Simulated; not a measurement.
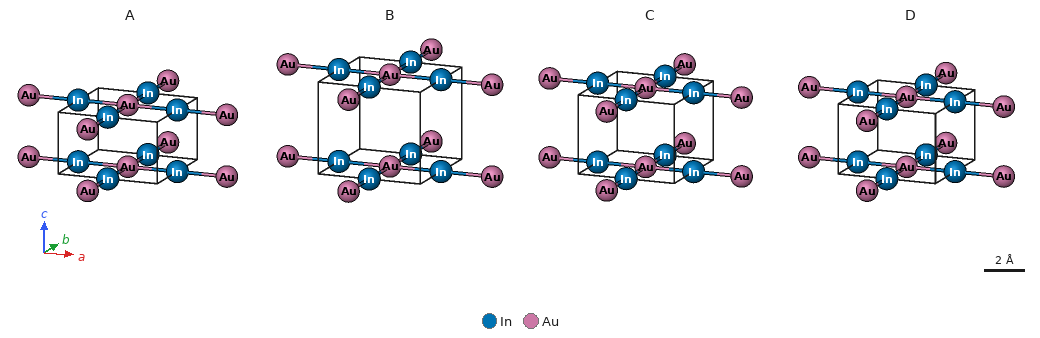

4 geometries from one relaxation of a crystal of In2Au (a generated structure, set up in P4/mmm) (coarse preliminary run), in shuffled order. The picture is a ball-and-stick view of the cell of the calculation, seen slightly off an axis.

Level of theory: DFT PBE, scalar-relativistic, plane waves, PAW. Set-up: plane-wave cutoff 420 eV; k-point mesh 4 × 4 × 4; occupations gaussian; smearing width 0.1 eV; no spin polarisation; cell and atoms relaxed; force threshold 0.04 eV/Å; at most 70 steps.

Put them in the order of the run, from the start to the converged end.

Answer. B, C, D, A. They are steps 0, 3, 5, 10, at +0.981 eV per cell of the calculation, +0.556 eV per cell of the calculation, +0.256 eV per cell of the calculation relative to the last. The atoms keep their places relative to the cell (all moves are under 0.005 Å). Cell: a = b 5.610 → 5.440 Å (−3.0 %), c 4.821 → 3.235 Å (−32.9 %). Volume −36.9 %. Near-neighbour distances that change, for instance: Au–In 2.805 → 2.720 Å. The space group stays P4/mmm (No. 123). After 8 accepted moves (10 points after the start) the energy has fallen by 0.981 eV per cell of the calculation. All forces vanish by symmetry, so only the cell relaxes. Pressure: −2.06 GPa at the start and −0.04 GPa at the end. The line search rejected the trial step at point 8 of the run, counted from 0. The SCF was repeated once at an unchanged geometry on a basis and grid sized afresh for the cell, which shifted the energy by 3.9 meV per cell of the calculation at most. Cost: 30 s on 1 thread of Intel(R) Xeon(R) Platinum 8559C (Emerald Rapids), with other jobs on the host, peak memory 0.48 GiB.
